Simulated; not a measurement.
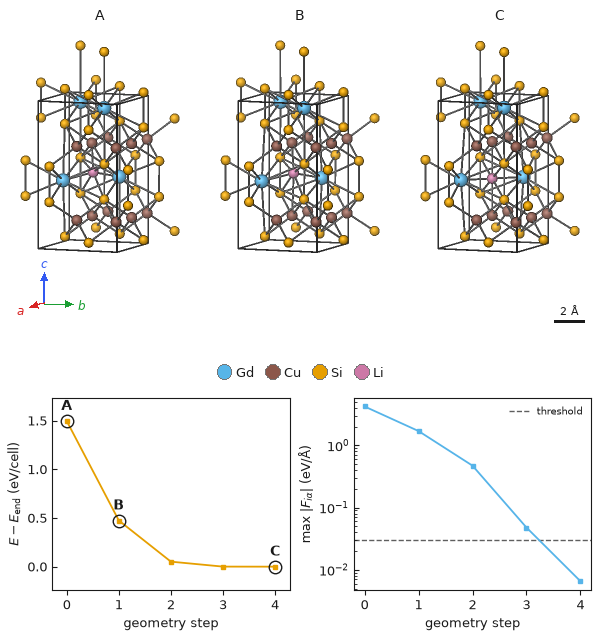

Frames of a relaxation of a defect cell of composition LiGd4Cu8Si8, marked on the history of the run. Style: ball-and-stick. Shown: the cell of the calculation (origin shifted), slightly off an axis.

Level of theory: DFT PBE, scalar-relativistic, plane waves, PAW.

Input
```yaml
crystal:
  lattice:
    - [-4.0127242048, -4.0127242048, 0.0]
    - [4.0127242048, -4.0127242048, 0.0]
    - [0.0, 0.0, 9.9665462662]
  atoms:
    - { symbol: Gd, position: [0.4969580191, 0.4927909361, 0.0052894724], spin: 7.65 }
    - { symbol: Gd, position: [0.5, 0.0, 0.5], spin: 7.65 }
    - { symbol: Gd, position: [1.0023730873, -0.0218011217, -0.0015554175], spin: 7.65 }
    - { symbol: Gd, position: [1.0, 0.5, 0.5], spin: 7.65 }
    - { symbol: Cu, position: [0.25, 0.25, 0.25] }
    - { symbol: Cu, position: [0.25, 0.75, 0.75] }
    - { symbol: Cu, position: [0.75, 0.75, 0.25] }
    - { symbol: Cu, position: [0.75, 0.25, 0.75] }
    - { symbol: Cu, position: [0.25, 0.75, 0.25] }
    - { symbol: Cu, position: [0.25, 0.25, 0.75] }
    - { symbol: Cu, position: [0.7662236336, 0.2504939693, 0.2435788004] }
    - { symbol: Cu, position: [0.75, 0.75, 0.75] }
    - { symbol: Si, position: [0.0, 0.5, 0.8812723615] }
    - { symbol: Si, position: [0.0, 0.0, 0.3812723615] }
    - { symbol: Si, position: [0.5, 0.0, 0.8812723615] }
    - { symbol: Si, position: [0.5, 0.5, 0.3812723615] }
    - { symbol: Si, position: [0.0023029179, 0.502189125, 0.121962275] }
    - { symbol: Si, position: [0.0, 0.0, 0.6187276385] }
    - { symbol: Si, position: [0.5022633449, 0.0026885499, 0.1231555287] }
    - { symbol: Si, position: [0.5, 0.5, 0.6187276385] }
    - { symbol: Li, position: [0.7507906611, 0.2616110842, 0.0457935297] }
basis:
  ecutwfc: 420
  xc_grid: 2
kpoints:
  mp_grid: { grid: [4, 4, 2], shift: [0.5, 0.5, 0.5] }
hamiltonian:
  xc: pbe
scf:
  occupations: { method: gaussian, width: 0.05 }
  lower_state_search: "off"
output:
  forces: true
  stress: false
  eigenvalues: true
  populations: true
  hubbard: { sites: [{ species: Gd, l: f }] }
  write_density: true
  write_potential: true
  elf: true
  volumetric_format: npy
magnetization:
  spin_polarized: true
relax:
  adjacent_minimum: "off"
  f_tol: 0.03
  max_steps: 40
```

Run as
```bash
dft run input.yaml --threads 8 --pin off --max-ram 14336MiB --backend cpu --events-out ev --progress --plain --runs-dir out
```

Q: What happens along the run?

A: The energy falls by 1.497 eV per cell of the calculation in 4 geometry steps. The largest force component goes from 4.2 to 0.0066 eV/Å. Li21 moves most: 0.44 Å along [0 −1 −3]. Largest moves by element: Li 0.44 Å, Gd 0.30 Å, Cu 0.12 Å, Si 0.04 Å. The cell stays as it was. Among the contacts that change: Cu11–Li21 1.974 → 2.490 Å, Gd1–Gd3 3.933 → 3.450 Å, Cu8–Li21 2.949 → 2.492 Å, Gd1–Li21 1.990 → 2.288 Å. Among the angles between lasting bonds that change: Si14–Cu11–Li21 128.3° → 123.3°, Si14–Cu11–Si17 110.5° → 106.9°, Si16–Cu11–Si19 103.5° → 106.9°. From step 0 to 1: Gd1 moves most (0.20 Å), energy −1.022 eV per cell of the calculation. From step 1 to 4: Li21 moves most (0.38 Å), energy −0.474 eV per cell of the calculation.

```csv
step,"E − E(0), meV/atom","largest force component, eV/Å"
0,0.00,4.2336
1,-48.67,1.7045
2,-68.81,0.4731
3,-71.23,0.0479
4,-71.26,0.0066
```

Limits of the set-up: the periodic images lie only 5.7 Å apart, so the values are limited by the cell's size.

Run time: the PBE relaxation behind this (21 atoms in its input) needed 6.2 min of wall time on 8 threads of Arm Neoverse V2, with a peak memory of 3 GiB. The host was shared, and the program was a development build.
